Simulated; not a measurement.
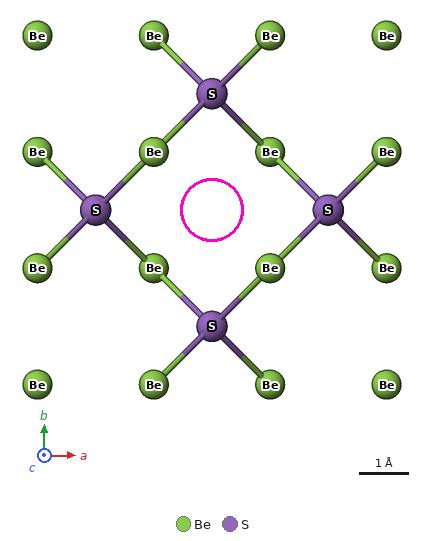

Perfect BeS. A ball-and-stick model of the atoms within 5.4 Å of one point, in a slice 3.4 Å thick across the line of sight, seen along the c axis.

These are results of DFT, PBEsol, PAW, plane waves, not measurements. (plane-wave cutoff 420 eV; k-point mesh 1 × 1 × 1; mesh shifted by (0.25, 0.25, 0.25); collinear spin) Fermi-Dirac smearing of 0.01 eV. The axes drawn are those of the host's conventional cell.

An extra sodium atom is put between the host's atoms (an interstitial) at the ringed place, in charge state 0. The supercell has 64 sites, and the atoms are relaxed at the host's cell.

Q: Predict the relaxed surroundings of the defect.

A: The Na atom starts with 4 Be at 2.09 to 2.10 Å, 6 S at 2.42 Å around its place and ends with 4 Be at 2.30 to 2.31 Å, 6 S at 2.48 to 2.49 Å. Of the host's atoms, a beryllium atom moves furthest from its site, by 0.21 Å. The cell's net moment is 1.00 μB.

The relaxed defect, seen from the same direction:

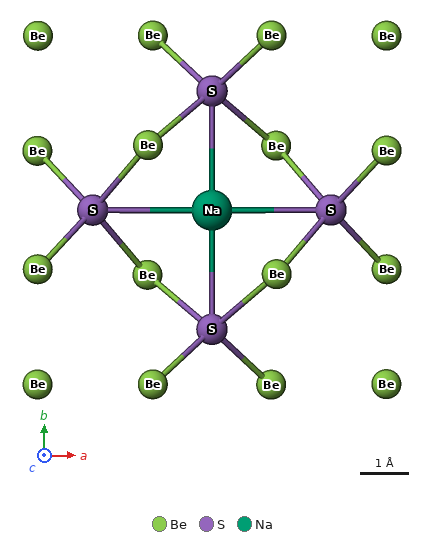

Cost: the PBEsol relaxation behind this (65 atoms in its input) needed 1.9 min of wall time on 7 threads of Arm Neoverse V2. Command: `dft run in.yaml --threads 7 --pin off --max-ram 13300MiB --runs-dir r --events-out ev --progress --plain`. The machine was shared with other jobs. The program was a development build.
